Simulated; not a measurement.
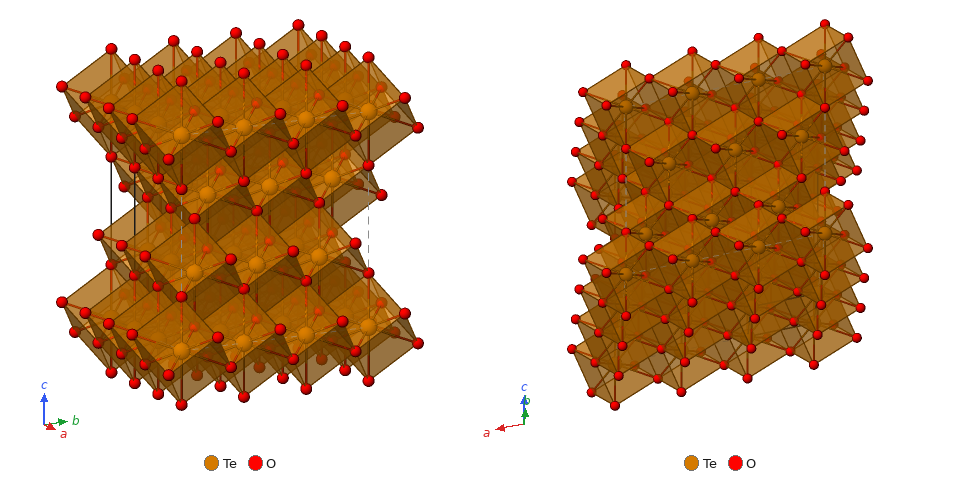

Polyhedra are drawn about Te (bonds: O–Te below 2.6 Å); other atoms are plain spheres. Two views of the same piece.

The compound is TeO₂, taken as the geometry relaxed at fixed volume with DFT PBEsol, scalar-relativistic, plane waves, PAW; the starting structure was generated, so it need not be a known form of this composition.

Sharing among the drawn polyhedra:

```json
{"site": "Te", "polyhedron": "TeO8 cube", "corner-sharing neighbours": "0", "edge-sharing": "12", "face-sharing": "0", "bond (Å)": "2.29"}
```

They form a three-dimensional framework of edge-sharing cubes.

The PBEsol fixed-volume relaxation behind this (3 atoms in its input) took 4.5 s (wall time) on 4 threads (processor not recorded). The program was a development build.
